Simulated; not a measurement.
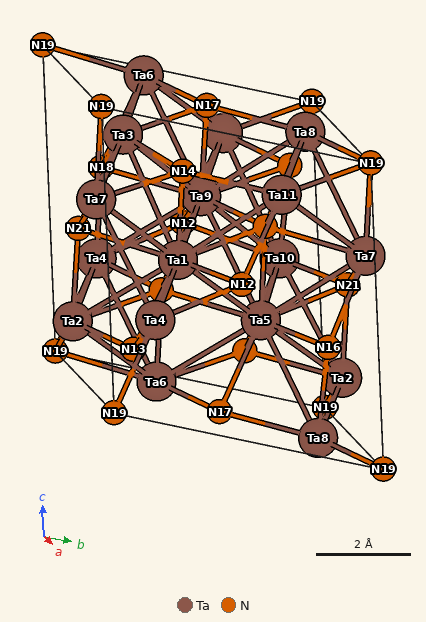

Figure 1. The structure (ball-and-stick view of the cell of the calculation, seen slightly off an axis; atoms are numbered from 1 in the order of the input). Near neighbours in the crystal (not all of them lie inside the picture): Ta has 6 N at 2.16 to 2.27 Å and 7 Ta at 2.84 to 3.06 Å; Ta has 6 N at 2.16 to 2.24 Å and 8 Ta at 2.85 to 3.01 Å; N has 5 Ta at 2.16 to 2.20 Å; N has 6 Ta at 2.23 to 2.27 Å.

## Density-of-states calculation, with input and output: Ta11N12 (part 1 of 2)

The run: density-of-states calculation of Ta11N12 (23 atoms in the cell). Method and program: DFT PBE, scalar-relativistic, plane waves, PAW, no spin polarisation.

The structure was built on a prototype by a generator; it need not be a known phase. It belongs to a series of runs on one base structure; here: 1 of 12 Ta atoms taken out at random, relaxed. Figures and captions count atoms from 1; the log counts them from 0 in places.

## The program's output
```
Warning: the atoms were moved onto the symmetric positions of the space group found under crystal.symmetry.tolerance 1.0e-5 (fractional; no operation is sought that the atoms, as they stand in a round, miss by more than twice it, and no atom is moved by as much as it), and the run uses the moved positions. Before a round's move an operation carried an atom to 3.62e-5 Å from where it should land, the largest such distance. Atom 4 (counting from 0) moved farthest, by 1.81e-5 Å; the longest move in fractions of the cell, of whichever atom, is 0.25 of the tolerance, in 1 round. To run the atoms as typed, lower crystal.symmetry.tolerance until the operations that they miss are no longer found, or set crystal.symmetry.detect: false (a key that needs symmetry detection or time reversal refuses this as the deck is read). The positions used, in the order of the run's atom list: position: [0.6723740023065217, 0.3315714774565217, 0.49674074225652176]; position: [0.33413065555652177, 0.9991044580565217, 0.16645786435652174]; position: [0.5122704345065217, 0.17892481850652173, 0.8454376645065218]; position: [0.9942100939565217, 0.16966152050652172, 0.3348314860065217]; position: [0.5030056648065216, 0.6683199449065217, 0.32737632980652176]; position: [0.16357359310652173, 0.33902501965652176, 0.9980842427065217]; position: [0.8332908150065217, 0.0007850287565217323, 0.6656177965565218]; position: [0.6649151687065218, 0.8302294488065217, 0.005539398906521724]; position: [0.3324500848565217, 0.49994429860652173, 0.6672979321565218]; position: [0.15431029510652172, 0.8209646791065217, 0.48747806420652173]; position: [0.0016636361565217355, 0.6608611113065217, 0.8361749864565218]; position: [0.0046387295065217285, 0.49698577435652175, 0.5139147714065218]; position: [0.6619449642565217, 0.15248926450652173, 0.16941769365652173]; position: [0.8362493392565217, 0.32859638410652175, 0.8190009573065218]; position: [0.3332934069065217, 0.3354725655065217, 0.33093043955652174]; position: [0.8303311558565217, 0.8474005064065216, 0.33780543480652175]; position: [0.4858346072065217, 0.5029039577565217, 0.9951102939065217]; position: [0.16970024325652172, 0.16353487035652173, 0.6664578643565218]; position: [0.9977625481065217, 0.9999417067065217, 0.0019852891565217265]; position: [0.6688165567565217, 0.6644185568565217, 0.6664578643565218]; position: [0.49688195690652176, 0.9999465932065217, 0.5028676405065218]; position: [0.18074584910652175, 0.6712901493565216, 0.16349803505652175]; position: [0.33328852040652174, 0.8363531567065217, 0.8300480882065218]; The lattice was moved too: crystal.lattice misses the space group found at crystal.symmetry.tolerance 1.0e-5 in a digit that the deck types, which is why this is a warning: making the lattice exact moves one of its numbers by a whole unit of that number's last typed decimal, or more. The operation that it misses by the most changes a squared length by the fraction 2.72e-6. The run uses the lattice that is a stretch of the typed one, with no rotation, onto the one that keeps every operation to a double's rounding (on a very oblique basis the stretch itself rounds by more); the deck's lattice vector that moved farthest moved by 3.91e-6 Å. To run the lattice as typed, set crystal.symmetry.tolerance under 2.72e-6, the least fraction by which an operation that the lattice misses changes a squared length (the same key also sets how far an atom may lie from its image, so lowering it can lose operations that the atoms keep only within it), or set crystal.symmetry.detect: false, as for the atoms. crystal.lattice made exact, in Å and degrees: [[-5.905324382711862, -2.3134995680005393e-5, -2.8481674714442327], [2.9526833257093914, 5.114150370034237, -2.8481645285579806], [2.9526490341283242, -5.1141361349966985, -2.8481750000014237]]. Pasted over the deck's crystal.lattice, beside positions in fractional coordinates, it runs the same cell (given as lengths and angles, that cell in the form's own orientation, a rigid turn of the misfit's size from the one run here, for which a checkpoint.post_process_only pass over this run's state can be refused: where this run relaxes nothing, give such a pass this deck's own crystal.lattice, as typed; behind a relaxation, as crystal.lattice, the state's own cell, identity.cell in its checkpoint.json), and a matrix so pasted ends this notice, except on a very skew basis of the lattice, where the rounding of the pasted numbers themselves can read as a misfit: the cell is then moved again, and that move is told again. The lattice as run is in this notice's lattice.as_run_ang field (Run.prep()["deck_notices"] in Python, the deck_notice line of an events file, deck_notices of dft run --dry-run=json, or deck_notices in record.json in the deck's checkpoint.write directory).
Warning: 4 symmetry operations that the atoms keep within the bar at which the run's group was sought (crystal.symmetry.tolerance 1.0e-5, or twice it) were not taken beside the 2 unitary ones that the detection took (of a slab, those that keep its plane). If the more symmetric cell is meant, write the vectors of crystal.lattice to more decimals, or, with the positions in fractional coordinates, give it by lengths and angles (which lays the cell in the standard orientation, to which the deck's other Cartesian keys then refer), with the lengths that are meant to be equal typed equal, the angles likewise, and each angle that the symmetry fixes typed at its exact value (of a frozen-density pass: in the run whose state it reads). The detection then takes those 4 too, where the atoms keep them as a group. The lattice (crystal.lattice as typed, or as saved on a frozen-density pass laid at its state's geometry) misses each of them by more than the tolerance, the farthest off changing a squared length by the fraction 1.5e-5. The run does not impose them: its cell is that one, or, where this deck is also told that its lattice was moved onto its group, that cell laid onto the operations that were taken. If the cell is strained on purpose, what lies past the tolerance is rightly left out.
scf.n_extra_bands = 11 over 102 filled bands (N_el = 203.0): the run solves 113 bands
Engine: dft, x86_64-unknown-linux-gnu
Pseudopotentials: kind: paw
Pseudopotential: Ta, paw, valence charge 13, recommended cutoff 420 eV (normal), Ta.paw
Pseudopotential: N, paw, valence charge 5, recommended cutoff 420 eV (normal), N.paw
Functional definition: PBE
  parameter kappa = 0.804
  parameter beta = 0.06672455060314922
  exchange = pbe_x(kappa = kappa, mu = beta*pi^2/3)
  correlation = pbe_c(beta = beta)
Crystal: 23 atoms, lattice volume = 258.050 Å³
Basis set: ecut = 420 eV, 5037 PW (Γ), exchange–correlation on 90×90×90 points (8 copies of the dense FFT grid, shifted against one another)
Bands: 113, of which v1, the nominal top of the filled ones, is band 102 counted from 1 (101 counted from 0)
Symmetry: 2 space group operations
Space group: C2 (ITA 5), of the structure as read, at distance tolerance 6.4e-5 Å
k-points: 68 of 216 (time reversal used)
Non-local potential: Ta, projectors of the file, l = 0: 3, l = 1: 2, l = 2: 2, l = 3: 1
Non-local potential: N, projectors of the file, l = 0: 2, l = 1: 2, l = 2: 1
PAW form: soft (Blöchl's): semilocal exchange-correlation on the pseudo side does not see the compensation charge
PAW one-centre angular grid: Ta, 590 points (default); XC on 64 Gauss nodes
PAW one-centre angular grid: N, 110 points (default); XC on 64 Gauss nodes
Initial density: superposition of atomic densities (neutral atoms: chi_scale 0, normalization atom), corrected by the library's trained network
Initial wavefunctions: pseudopotential atomic-orbital guess
Functional: x = pbe(κ = 0.804, μ = 0.2195149727645171), c = pbe(β = 0.06672455060314922)
SCF iter   1: F=—  HF=-113886.931845 eV  |F-HF|=—  |Δ(HF+E_count)|=         —  Δρ=1.02e-2  dr2=3.47e-1  ethr=1.77e-3  ⟨swp⟩=5.8  Hψ=30718  notcnv=0
preconditioner: auto → Kerker (q_TF=auto, 2.621 Å⁻¹)  [metal: Δε(μ)=0.018 eV  Ē_g=8.692 eV  σ=0.100 eV  W_gap=0.10  n_scr=80 (ndim 8)  ℏωp=24.8 eV  f_vac=0.008  D(μ)=8.16/eV (n_scr^D=62)]
SCF iter   2: F=—  HF=-113886.899030 eV  |F-HF|=—  |Δ(HF+E_count)|=   3.28e-2  Δρ=5.78e-3  dr2=1.20e-1  ethr=1.71e-4  ⟨swp⟩=2.0  Hψ=11385  notcnv=0
SCF iter   3: F=—  HF=-113886.887852 eV  |F-HF|=—  |Δ(HF+E_count)|=   1.12e-2  Δρ=1.63e-3  dr2=1.55e-2  ethr=5.91e-5  ⟨swp⟩=2.0  Hψ=9848  notcnv=0
SCF iter   4: F=—  HF=-113886.885396 eV  |F-HF|=—  |Δ(HF+E_count)|=   2.46e-3  Δρ=7.22e-4  dr2=3.58e-3  ethr=7.65e-6  ⟨swp⟩=2.0  Hψ=11308  notcnv=0
SCF iter   5: F=—  HF=-113886.884954 eV  |F-HF|=—  |Δ(HF+E_count)|=   4.42e-4  Δρ=3.49e-4  dr2=6.43e-4  ethr=1.76e-6  ⟨swp⟩=2.0  Hψ=10311  notcnv=0
SCF iter   6: F=—  HF=-113886.884919 eV  |F-HF|=—  |Δ(HF+E_count)|=   3.57e-5  Δρ=1.27e-4  dr2=1.03e-4  ethr=3.17e-7  ⟨swp⟩=2.0  Hψ=10901  notcnv=0
SCF iter   7: F=—  HF=-113886.884946 eV  |F-HF|=—  |Δ(HF+E_count)|=   2.77e-5  Δρ=7.83e-5  dr2=1.78e-5  ethr=5.06e-8  ⟨swp⟩=2.0  Hψ=11079  notcnv=0
SCF iter   8: F=—  HF=-113886.884856 eV  |F-HF|=—  |Δ(HF+E_count)|=   9.04e-5  Δρ=3.44e-5  dr2=3.68e-6  ethr=8.75e-9  ⟨swp⟩=2.0  Hψ=11595  notcnv=0  defer=74
SCF iter   9: F=—  HF=-113886.884858 eV  |F-HF|=—  |Δ(HF+E_count)|=   2.25e-6  Δρ=8.22e-6  dr2=2.45e-7  ethr=1.81e-9  ⟨swp⟩=2.0  Hψ=11349  notcnv=0  defer=76
SCF iter  10: F=-113886.884858 eV  HF=-113886.884858 eV  |F-HF|=2.37e-9  |Δ(HF+E_count)|=   3.61e-7  Δρ=2.02e-6  dr2=1.73e-8  ethr=4.93e-11  ⟨swp⟩=18.8  Hψ=62610  notcnv=0
SCF 1 converged in 10 iterations: F = -113886.884858 eV  dr2 = 1.73e-8
  greatest PAW one-centre occupation: 0.999 electrons in one spin orbital (limit 2), on the Ta atom at site 8 (counted from 0), in its partial waves of l = 0
```

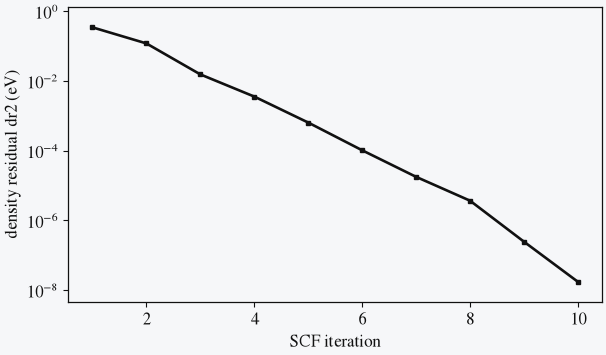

Figure 2. Convergence of the self-consistent field: density residual dr2 against the SCF iteration. The residual falls at every step.

```
SCF converged after 10 iterations
Free energy (F): -113886.884858 eV
Harris-Foulkes:  -113886.884858 eV  (|F-HF|=2.37e-9)
Internal energy: -113886.843455 eV  (E = F + TS)
E sigma→0 (E₀):  -113886.864156 eV
Entropy (-TS):   -0.041404 eV (-1.800 meV/atom)
Fermi energy:    18.545659 eV
--- Per-component energies (eV) ---
  E_band       = -828.121972
  E_kinetic    = 5613.137769
  E_local      = -8108.532604  (includes V_loc(G=0)·N_el)
  E_nonlocal   = 702.635311
  E_hartree    = 2809.138706
  E_xc         = -3135.415050
  E_vxc        = -3176.829113  (∫ρ·V_xc dr)
  E_paw        = -93892.458517  (= ΣΔE_a)
  E_vpaw       = -1476.813437  (= ΣTr[D̂ρ^β])
  E_aug_tail   = 0.002544  (compensation charges beyond the density's cutoff)
  E_ewald      = -17875.351613
  E_smearing   = -0.041404  (= −TS)
  E_closure    = -0.000000  (closes the sum)
  Σ components = -113886.884858   (vs F -113886.884858, Δ=0.00e0)
--- Forces (eV/Å), atoms counted from 1 ---
  atom   1  Ta     0.00519142    -0.00384778     0.00381236
  atom   2  Ta    -0.00601319    -0.00347172    -0.00000000
  atom   3  Ta     0.00002206     0.00003479     0.00212512
  atom   4  Ta    -0.00503660    -0.00394542    -0.00362277
  atom   5  Ta     0.00575306    -0.00252943    -0.00369071
  atom   6  Ta    -0.00593513    -0.00238911     0.00362277
  atom   7  Ta     0.00003168     0.00688927     0.00008920
  atom   8  Ta     0.00068598     0.00624701     0.00369071
  atom   9  Ta     0.00598213    -0.00341720    -0.00008920
  atom  10  Ta     0.00004116     0.00000172    -0.00212512
  atom  11  Ta    -0.00073656     0.00641979    -0.00381236
  atom  12  N     -0.00316377     0.00142794     0.00092017
  atom  13  N      0.00317931     0.00148556    -0.00079042
  atom  14  N     -0.00034526    -0.00345388    -0.00092017
  atom  15  N      0.00011816    -0.00039249     0.00006868
  atom  16  N      0.00032849    -0.00339326     0.00084785
  atom  17  N     -0.00277441     0.00198111    -0.00084786
  atom  18  N     -0.00590412    -0.00340875    -0.00000000
  atom  19  N     -0.00028082     0.00029858    -0.00006868
  atom  20  N      0.00017327     0.00010004     0.00000000
  atom  21  N      0.00587835    -0.00347426     0.00009332
  atom  22  N      0.00287618     0.00201058     0.00079043
  atom  23  N     -0.00006962     0.00682793    -0.00009331
  max |Σ_I F_I| component: 1.76e-6 eV/Å
--- Stress (GPa, compression-positive) ---
       -0.090946      -0.000776       0.000143
       -0.000776      -0.090049      -0.000247
        0.000143      -0.000247      -0.122600
  P = ⅓ Tr σ = -0.1012 GPa (-1.012 kbar)
--- Band table (eV; the first three rows and the last of 68) ---
  k-point 0: bands = ["-49.9514", "-49.9135", "-49.9135", "-49.9013", "-49.9012", "-49.8750", "-49.8209", "-49.8070", "-49.6403", "-49.6403", "-49.6328", "-17.0237", "-16.9395", "-16.9395", "-16.8553", "-16.8552", "-16.7655", "-16.7041", "-16.7041", "-16.6789", "-16.6789", "-16.6390", "-16.6380", "-16.5882", "-16.5882", "-16.5317", "-16.5278", "-16.4299", "-16.4298", "-16.3897", "-16.3897", "-16.3059", "-16.2048", "-16.1985", "-16.1985", "-16.1312", "-16.1020", "-16.1020", "-16.0738", "-16.0536", "-15.9911", "-15.9911", "-15.9730", "-15.9729", "1.1778", "3.0672", "3.0673", "3.0745", "3.1806", "3.1806", "3.3215", "3.4613", "3.4613", "3.5429", "3.5678", "3.5678", "10.5807", "10.5807", "10.9251", "11.2083", "11.2083", "11.6387", "11.6988", "11.6989", "11.9224", "11.9224", "12.2941", "12.6055", "12.6055", "12.6669", "12.8231", "12.8231", "12.8869", "13.2570", "13.2570", "13.7516", "13.9862", "14.0367", "14.0367", "14.0737", "14.1282", "14.1282", "14.1729", "14.3203", "14.3203", "14.7716", "14.7985", "14.9674", "14.9674", "15.5547", "15.5547", "15.6886", "15.7845", "15.7846", "16.0940", "16.4610", "17.3121", "17.3121", "17.4775", "17.7810", "17.7810", "18.6549", "18.8717", "18.8717", "20.7502", "20.7502", "20.7682", "20.9593", "21.1340", "21.6092", "21.6093", "21.7180", "22.0738"]
```

The PBE single point behind this (23 atoms in its input) took 32 s of wall time on 4 threads of AMD EPYC 9R45 (Zen 5), with a peak memory of 1.8 GiB. The host was shared with other jobs. The program was a development build.
